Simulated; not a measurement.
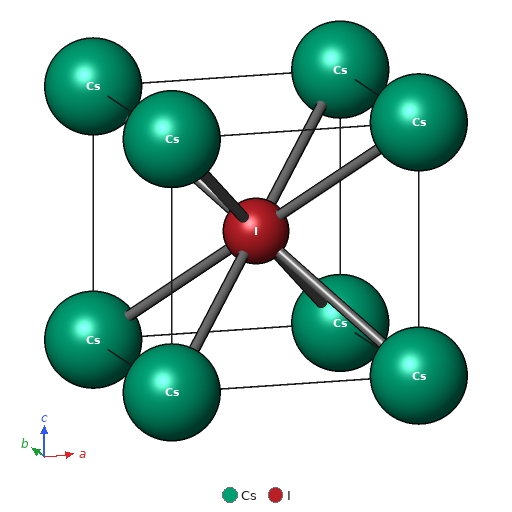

System: CsI, space group Pm-3m (No. 221) (cell built by us, not taken from a database). The picture shows the conventional cell.

Input file:
```
crystal:
  lattice:
    - [4.5070779636, 0.0, 0.0]
    - [0.0, 4.5070779636, 0.0]
    - [0.0, 0.0, 4.5070779636]
  atoms:
    - { symbol: Cs, position: [0.0, 0.0, 0.0] }
    - { symbol: I, position: [0.5, 0.5, 0.5] }
basis:
  ecutwfc: 420
  ecutrho_ratio: 4
kpoints:
  mp_grid: { grid: [6, 6, 6] }
hamiltonian:
  xc: pbesol
scf:
  occupations: { method: gaussian, width: 0.05 }
output: {}
phonons:
  method: fd
  supercell: [2, 2, 2]
  qpath:
    path:
      - [[0.0, 0.0, 0.0], [0.0, 0.5, 0.0], [0.5, 0.5, 0.0], [0.0, 0.0, 0.0], [0.5, 0.5, 0.5], [0.0, 0.5, 0.0]]
      - [[0.5, 0.5, 0.5], [0.5, 0.5, 0.0]]
    npoints: 6
  temperatures: { t_min: 0, t_max: 1000, t_step: 100 }
```

Launched with:
```bash
dft run input.yaml --threads 4 --pin off --max-ram 8192MiB --backend cpu --events-out ev --progress --plain --runs-dir out
```

Calculation: plane-wave density functional theory, PAW datasets, Gaussian smearing 0.05 eV: harmonic lattice thermodynamics at fixed volume from displacements in the supercell given; kB is Boltzmann's constant. Level: PBEsol, no spin polarisation.

- PAW set: soft_2
- wave cutoff: 420 eV
- symmetry use: detected
- k mesh of unit cell: 6×6×6
- supercell: (2, 2, 2)

What does the calculation give for the phonon free energy, phonon entropy and phonon heat capacity against temperature? The temperature takes the values 100, 200, 300, 400, 500, 600, 700, 800, 900, 1000 K.

The phonon free energy falls from −9 meV/atom at temperature 100 K to −694 meV/atom at 1000 K. The phonon entropy rises from 4.219 kB/atom at temperature 100 K to 11.059 kB/atom at 1000 K. The phonon heat capacity rises from 2.868 kB/atom at temperature 100 K to 2.998 kB/atom at 1000 K. The zero point phonon energy is 9.19 meV/atom.

```
temperature (K)  phonon free energy (meV/atom)  phonon entropy (kB/atom)  phonon heat capacity (kB/atom)
            100                             -9                     4.219                           2.868
            200                            -55                     6.248                           2.966
            300                           -115                     7.455                           2.984
            400                           -183                     8.315                           2.991
            500                           -258                     8.982                           2.994
            600                           -337                     9.528                           2.996
            700                           -422                     9.990                           2.997
            800                           -509                    10.390                           2.997
            900                           -600                    10.743                           2.998
           1000                           -694                    11.059                           2.998
```

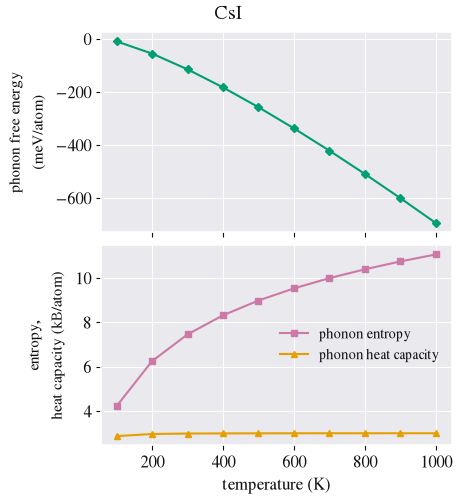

The PBEsol phonon run behind this took 37 s (wall time) on 4 threads of Intel Xeon Platinum 8259CL (Skylake/Cascade Lake), with a peak memory of 2.2 GiB. The host was shared, so the time is rough. The program was a development build.
